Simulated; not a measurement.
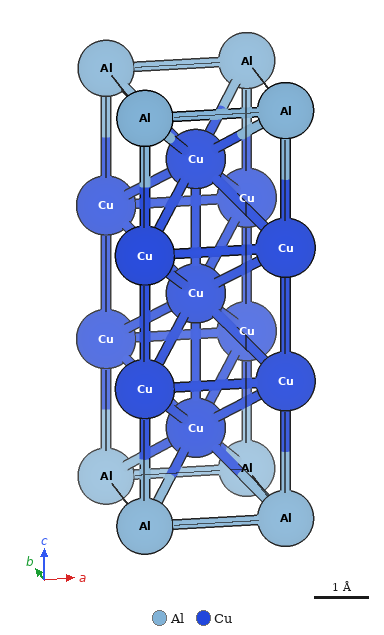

Structure drawing (ball-and-stick), viewed slightly off an axis. The conventional unit cell is outlined; an atom on or near a face, edge or corner is repeated at each equivalent position. Cell: a = 2.67 Å, b = 3.55 Å, c = 7.86 Å, α = 90.00°, β = 90.00°, γ = 90.00°.

The structure comes from a structure type filled with these elements by a generator (whether the compound takes this form wasn't checked). Earlier steps of the study, as a rule a relaxation of our own, may have changed the cell and positions, so they can lie some per cent off the listed ones. It was the input of a calculation with the program.

> What is this?

The solid is AlCu5. It is primitive orthorhombic, space group Pmmm (No. 47). Atoms per cell: 6 (1 Al, 5 Cu). Al bonds to ten Cu and two Al in a cuboctahedral arrangement (about 2.6 Å to Cu, 2.7 Å to Al). Cu takes three kinds of site: 2t with eight Cu and four Al in a cuboctahedral arrangement (about 2.6 to 2.7 Å to Cu, 2.6 Å to Al); 2q with eleven Cu and one Al in a cuboctahedral arrangement (about 2.6 to 2.7 Å to Cu, 2.6 Å to Al); 1h with twelve Cu in a cuboctahedral arrangement at about 2.6 to 2.7 Å. The bonds build a three-dimensional framework.

The numbers come from DFT PBE, scalar-relativistic, plane waves, PAW, using plane-wave cutoff 420 eV, the zone sampled with 14×10×6 points, Gaussian smearing of 0.1 eV, no spin polarisation.

> How large a gap does the method give, if there is one?

No gap: in this calculation bands cross the Fermi level.

> What are the atomic charges by Bader's partition?

Al +1.22 e; Cu -0.51 to -0.01 e.

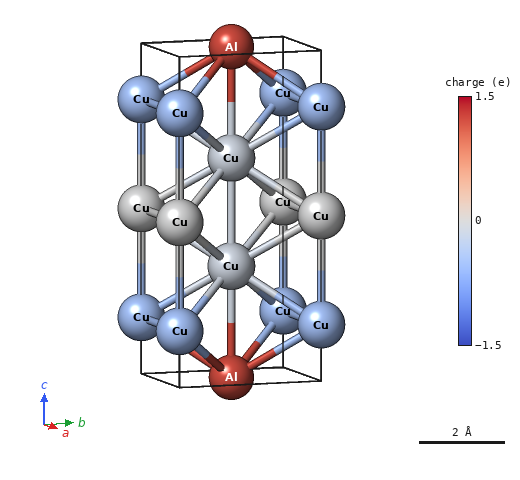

The atoms coloured by those charges. The run's cell of 6 atoms is drawn, so axes and origin can differ from the first picture.

> Can this geometry be taken as optimised?

Yes. All forces vanish to within 0.01 eV/Å. The pressure is 0.0 GPa, close to zero.

Time and hardware: the PBE single point behind this (6 atoms in its input) took 25 s on 4 threads of Intel Xeon 6975P-C (Granite Rapids), with a peak memory of 1.2 GiB. Launch command: `dft run input.yaml --threads 4 --pin off --max-ram 8192MiB --backend cpu --events-out ev --progress --plain --runs-dir out`. The host was shared with other jobs. The program was a development build.
